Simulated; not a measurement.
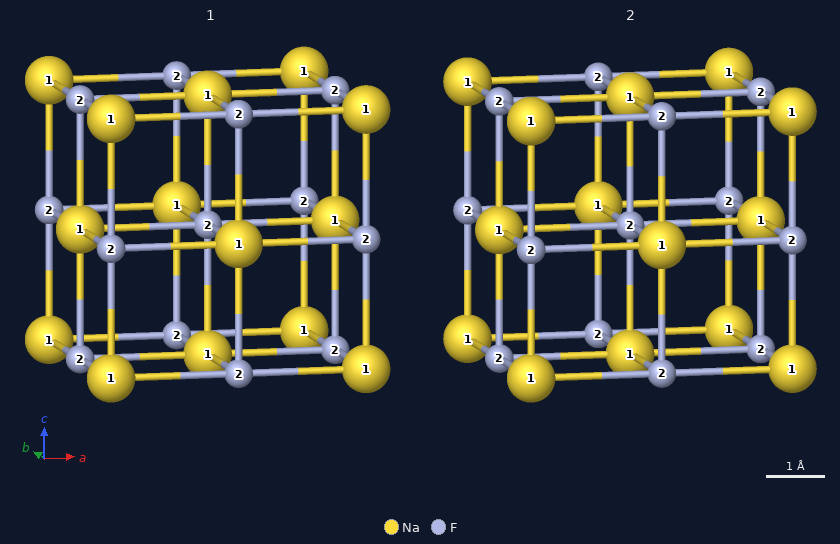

Two geometries of a crystal of NaF (built on the rocksalt type) at its r2SCAN-relaxed geometry: one is the relaxed structure, the other was perturbed away from it. The picture is a ball-and-stick view of the conventional cell (4 times the calculation's cell), seen slightly off an axis. Lengths and directions refer to the drawn axes.

Level of theory: DFT, r2SCAN, plane waves, PAW. Settings: plane-wave cutoff 500 eV; k-point mesh 10 × 10 × 10; occupations fixed; no spin polarisation.

Which is the distorted one, and what does the distortion cost?

Structure 2 is the perturbed one. The cell is strained by −0.9 % along c and +2.5 % across it (volume +4.1 %). The atoms and the free axis were relaxed with r2SCAN under that strain, and this is a single point on that geometry. It costs 5.6 meV per atom. The pressure goes from 0.0 to −1.9 GPa. The principal stresses (compression positive) are 0.0 GPa along c and −2.8 GPa across it. All forces vanish by symmetry. Among the bonded contacts that change: F–Na 2.297 → 2.277 to 2.355 Å. The space group (tolerance 0.01 Å) goes from Fm-3m (No. 225) to I4/mmm (No. 139).

Timing: of two timed runs behind this (r2SCAN single point; inputs of 2 atoms), the shorter needed 0.93 s of wall time and the longer 1.5 s, on 4 threads of Arm Neoverse V1. Launch command: `dft run input.yaml --threads 4 --pin off --max-ram 4608MiB --backend cpu --events-out ev --progress --plain --runs-dir out`. The hosts were shared with other jobs. The program was a development build.
